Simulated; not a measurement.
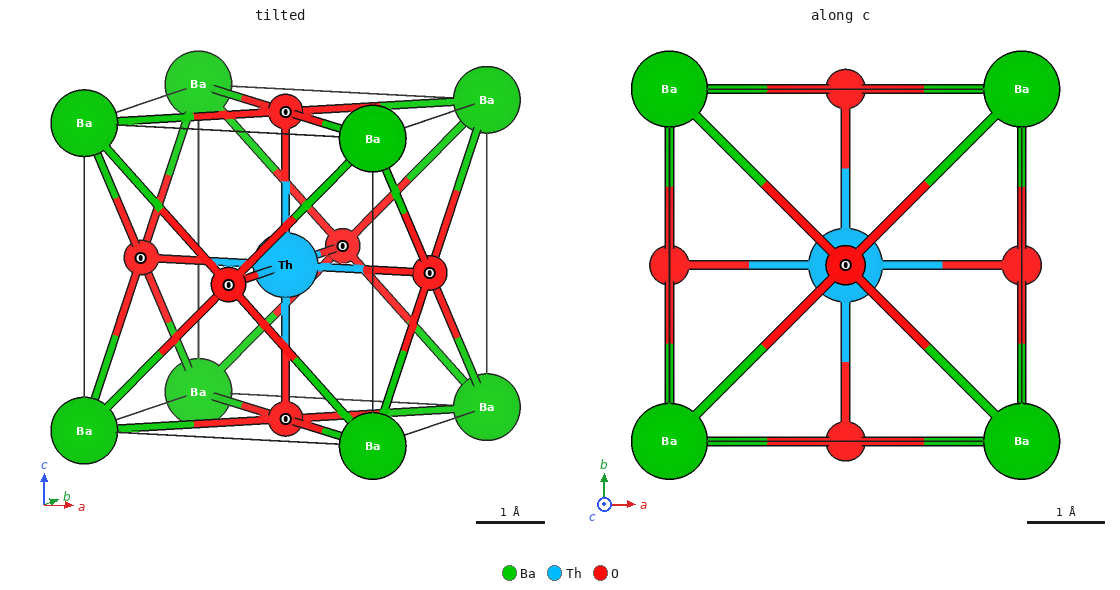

Drawn in the ball-and-stick manner and seen slightly off an axis and along the c axis. The wireframe shows the conventional unit cell.

BaThO3, cubic perovskite, space group Pm-3m (No. 221), a = 4.593 Å, b = 4.593 Å, c = 4.593 Å, α = 90.00°, β = 90.00°, γ = 90.00°. The cell started as a structure type known for this compound. The cell was then set to another volume. An electronic-structure calculation with the program was run on it.

This one geometry was computed with an electronic-structure code (DFT, plane waves, PAW) at six levels of theory: PBE, HSE06, LDA, PBEsol, r2SCAN and PBE with spin-orbit coupling.

### Which level gives the highest pressure at this volume, and what does that say about its equilibrium volume?

Highest: PBE (0.0 GPa) and PBE with spin-orbit coupling (-0.2 GPa), which points to the largest equilibrium volume. Lowest, with the smallest volume: LDA (-6.3 GPa). Levels within 0.5 GPa of each other can't be told apart.

### How does the band gap change with the level of theory?

PBE with spin-orbit coupling: a gap of 2.70 eV on the k-mesh; LDA: a gap of 2.99 eV on the k-mesh; PBEsol: a gap of 3.04 eV on the k-mesh; PBE: a gap of 3.21 eV on the k-mesh; r2SCAN: a gap of 3.74 eV on the k-mesh; HSE06: a gap of 4.61 eV on the k-mesh.

### Collect the results in a table.

| level | cutoff (eV) | k-mesh of the run's cell | gap (eV) | pressure (GPa) |
| --- | --- | --- | --- | --- |
| PBE | 420 | 6×6×6 | 3.21 | 0.0 |
| HSE06 | 420 | 4×4×4 | 4.61 | -2.2 |
| LDA | 420 | 6×6×6 | 2.99 | -6.3 |
| PBEsol | 420 | 6×6×6 | 3.04 | -3.7 |
| r2SCAN | 500 | 6×6×6 | 3.74 | -1.4 |
| PBE with spin-orbit coupling | 420 | 6×6×6 | 2.70 | -0.2 |

Gaps are taken on the k-mesh, the band path or extra points of each run.

Wall-clock times with 5 atoms in the input: PBE single point, 0.41 s; LDA single point, 0.52 s; PBEsol single point, 0.54 s; r2SCAN single point, 1.2 s; PBE single point with spin-orbit coupling, 2.5 s; HSE06 single point, 9.7 s. They ran on 4 threads of AMD EPYC 9R45 (Zen 5). Launch command: `dft run input.yaml --threads 4 --pin off --max-ram 8192MiB --backend cpu --events-out ev --progress --plain --runs-dir out`. The times give a sense of scale, and aren't a controlled comparison. The hosts were shared, so the times are rough. The program was a development build.
